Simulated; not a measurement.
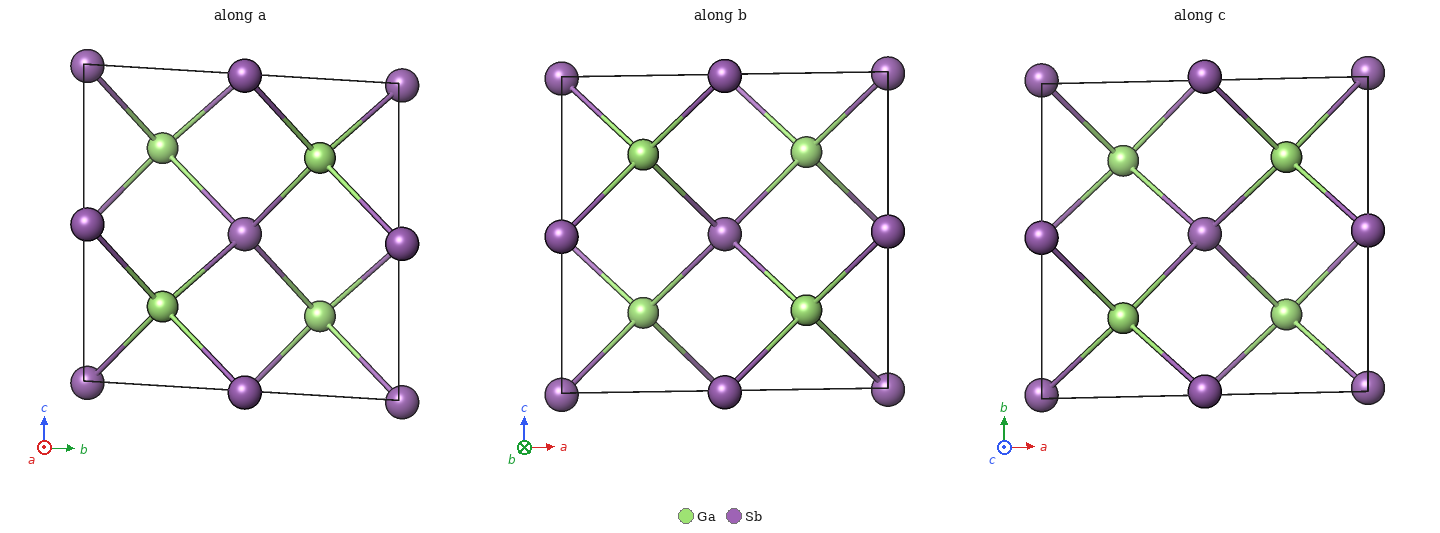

The crystal in a ball-and-stick representation, seen along the a axis, along the b axis and along the c axis. The wireframe shows the drawn cell (a repeat of the simulation cell).

Lattice parameters: a = 6.168 Å, b = 5.958 Å, c = 5.986 Å, α = 93.51°, β = 89.17°, γ = 88.77°. Put a along x and b in the xy plane.

**Express the structure as a POSCAR file, with free fractional coordinates to two decimals.**

```
Ga Sb
1.0
     6.168    0.000    0.000
     0.128    5.957    0.000
     0.086   -0.369    5.974
Ga Sb
4 4
Direct
  0.75 0.25 0.25
  0.75 0.75 0.75
  0.25 0.25 0.75
  0.25 0.75 0.25
  0.00 0.01 0.49
  0.00 0.51 0.99
  0.50 0.01 0.99
  0.50 0.51 0.49
```

Provenance: a generated cell, made by substituting some atoms of a known structure, with the atoms shaken; not relaxed. A calculation with the program used it as input.

Timing: the run behind this (2 atoms in its input) took 40 s (wall time) on 2 threads (processor not recorded). The program was a development build.
